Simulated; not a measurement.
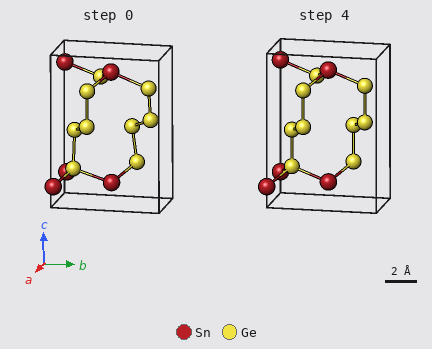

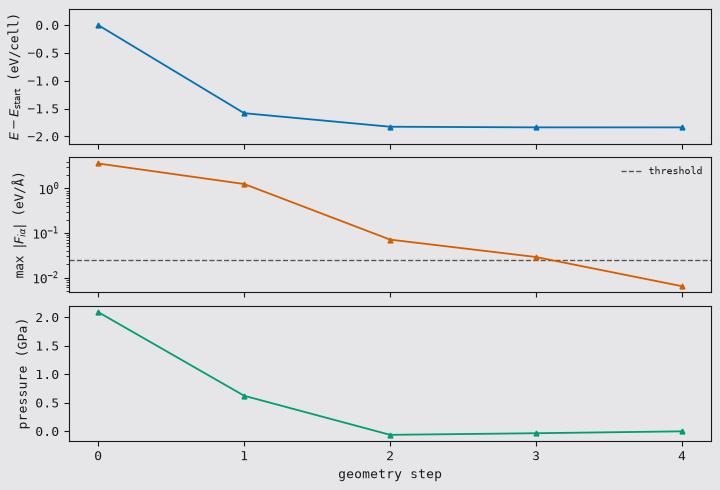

First and last geometry of a relaxation of solid SnGe2 (a generated structure, set up in P1) (coarse preliminary run), with the history of the run. Style: ball-and-stick. Shown: the cell of the calculation, slightly off an axis.

Level of theory: DFT PBE, scalar-relativistic, plane waves, PAW.

Input
```yaml
crystal:
  lattice:
    - [4.3987750097, 0.0345614017, 0.0274164769]
    - [0.0598621039, 7.3548428073, -0.0068033236]
    - [0.0672784712, -0.0096388444, 10.4218236332]
  atoms:
    - { symbol: Sn, position: [0.0095983399, 0.0085000115, 0.8592362115] }
    - { symbol: Sn, position: [0.481437167, 0.4930946592, 0.8575361954] }
    - { symbol: Sn, position: [0.5019944555, 0.4985752628, 0.1348461687] }
    - { symbol: Sn, position: [0.0045523669, 0.0226129521, 0.1388943787] }
    - { symbol: Ge, position: [0.9807322693, 0.330330509, 0.5397470753] }
    - { symbol: Ge, position: [0.4798326178, 0.8582439598, 0.5560142208] }
    - { symbol: Ge, position: [0.5318143316, 0.1481540457, 0.2166316986] }
    - { symbol: Ge, position: [1.0101749237, 0.6724868952, 0.2290323773] }
    - { symbol: Ge, position: [0.4685846995, 0.1546922718, 0.4639628005] }
    - { symbol: Ge, position: [1.0241860952, 0.6302812143, 0.463220143] }
    - { symbol: Ge, position: [1.0029201629, 0.3389449552, 0.775998447] }
    - { symbol: Ge, position: [0.5041725708, 0.8440832634, 0.7648802832] }
basis:
  ecutwfc: 420
kpoints:
  mp_grid: { grid: [6, 4, 2] }
hamiltonian:
  xc: pbe
scf:
  occupations: { method: gaussian, width: 0.2 }
  lower_state_search: "off"
output:
  forces: true
  stress: true
  eigenvalues: true
relax:
  adjacent_minimum: "off"
  f_tol: 0.025
  max_steps: 60
  cell: { stress_tol: 0.25 }
```

Run as
```bash
dft run input.yaml --threads 1 --pin off --max-ram 2560MiB --backend cpu --events-out ev --progress --plain --runs-dir out
```

Q: What do the curves and the structures tell?

A: The run was cut off at its time limit before the program reported convergence, but its last step already meets the force threshold: the largest component is 0.0064 eV/Å against 0.025 eV/Å. The pressure is within 0.01 GPa of its target. The largest move relative to the cell is that of Ge6, 0.30 Å along [1 −1 −1]. By element the largest moves are Ge 0.30 Å, Sn 0.17 Å. The volume changes by −0.1 %, with a 4.399 → 4.307 Å (−2.1 %), b 7.355 → 7.438 Å (+1.1 %), c 10.422 → 10.511 Å (+0.9 %), β 89.3° → 90.0°, γ 89.1° → 90.0°. Among the contacts that change: Ge6–Ge10 3.048 → 2.592 Å, Ge6–Ge12 2.183 → 2.498 Å, Sn4–Ge7 2.393 → 2.658 Å, Ge5–Ge10 2.357 → 2.593 Å. Bond angles that change, for instance: Ge7–Sn4–Ge7 121.5° → 108.3°, Sn4–Ge7–Sn4 121.5° → 108.3°, Ge5–Ge10–Ge8 116.9° → 106.6°. Within 0.06 Å the space group is P1 at the start and P-3m1 at the end; at a tighter tolerance it can be lower. Over 4 geometry steps the energy falls by 1.837 eV per cell of the calculation. Largest force component: 3.6 eV/Å at the start, 0.0064 eV/Å at the end. The pressure goes from 2.09 to 0.00 GPa. The run took 5.6 min on 1 thread of Intel(R) Xeon(R) Platinum 8488C (Sapphire Rapids) (shared host), peak memory 1 GiB.

```tsv
step	E − E(0), meV/atom	largest force component, eV/Å	pressure, GPa	volume, Å³/atom
0	0.00	3.6365	2.09	28.095
1	-131.85	1.2604	0.62	27.862
2	-152.14	0.0712	-0.06	28.099
3	-153.07	0.0290	-0.03	28.084
4	-153.12	0.0064	0.00	28.061
```
